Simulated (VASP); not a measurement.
ThS

Input

```
SYSTEM = ThS
PREC     = Accurate       ! precision mode
ENCUT    = 520            ! plane-wave cutoff, eV
EDIFF    = 1E-7           ! SCF threshold, eV
ISMEAR   = 0              ! smearing method
SIGMA    = 0.05           ! smearing width, eV
LREAL    = .FALSE.        ! projectors in reciprocal space
LASPH    = .TRUE.         ! aspherical terms in the spheres
NELM     = 100            ! most SCF steps
ALGO     = Fast           ! electronic algorithm
ISIF     = 2              ! what is computed and relaxed
LWAVE    = .FALSE.        ! write WAVECAR
LCHARG   = .TRUE.         ! write CHGCAR
GGA      = PS             ! functional
LELF     = .TRUE.         ! ELF
LVHAR    = .TRUE.       
NBANDS   = 16             ! bands
```

Launched as:

```sh
cat potpaw_PBE.64/Th/POTCAR potpaw_PBE.64/S/POTCAR > POTCAR
mpirun -np 1 vasp_std > vasp.out
```

Below, planes, directions and counts refer to the conventional cell (a = 5.58 Å, b = 5.58 Å, c = 5.58 Å, α = 90.04°, β = 89.96°, γ = 89.96°).

Space group Fm-3m (the symbol depends on the tolerance); a generated structure, not necessarily the stable one; built by placing these elements on a known structure type; changed on purpose from its base cell (volume × 0.960); computed pressure about 6 GPa in this cell.

Theory: Kohn-Sham DFT of a periodic cell, PBEsol, VASP PAW PBE potentials, recommended (VASP).

### Predict the valence pseudo-density and electron localisation function between the atoms.

Th–S (2.79 Å): the density is about 0.34 e/Å³ at the midpoint; the ELF peaks at about 0.85 in the valence shell of S, 0.8 Å from its nucleus, and drops to about 0.20 between the two atoms (no localised pair shows between them).

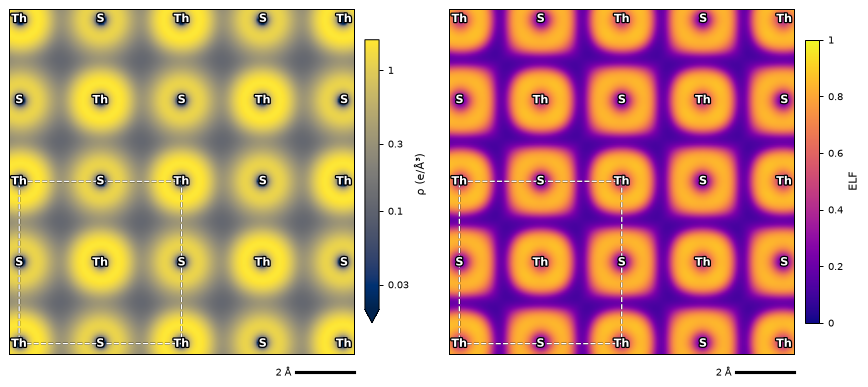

Computed valence pseudo-density and electron localisation function on the (001) plane of the conventional cell, in this order. 

The PBEsol single point behind this (2 atoms in its input) took 2 min of wall time on one MPI rank of Intel Xeon 6975P-C (Granite Rapids). The host was shared with other jobs.
